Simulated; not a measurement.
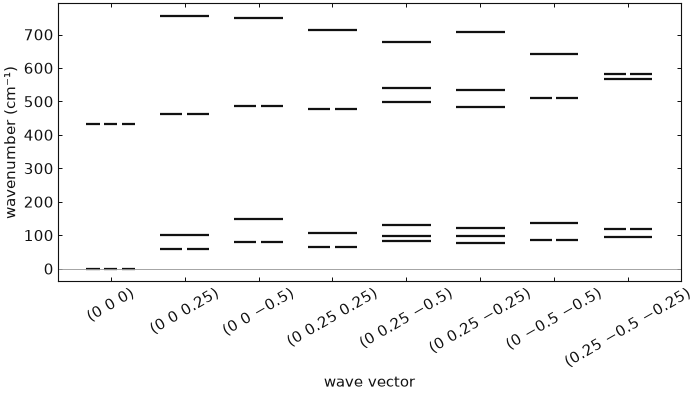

The plot gives the computed phonon frequencies at several wave vectors (in fractions of the reciprocal vectors of the given cell). Imaginary frequencies are drawn as negative.

Method: harmonic phonon frequencies at the irreducible points of a q mesh with atoms at rest in the given cell, q in fractions of the reciprocal cell vectors, no long-range term at q = 0, imaginary frequencies are negative, the first points where there are many; plane waves with PAW datasets. Level: PBE, no spin polarisation.

For which of these solids was it computed?
A. LiAlH₄, P3_221 (No. 154), 14.0 Å³/atom
B. KH, Fm-3m (No. 225), 23.1 Å³/atom
C. NaF, Fm-3m (No. 225), 13.0 Å³/atom

Answer. B, KH: modes from 0.0 to 755.3 cm⁻¹. The others give: NaF, modes from 0.0 to 366.3 cm⁻¹; LiAlH₄, modes from 0.0 to 1865.6 cm⁻¹.

Cost: 3 timed runs behind this (PBE phonon) took 2 to 28 min of wall time each, on one thread of Arm Neoverse V1. The hosts were shared, so the times are rough. The program was a development build.
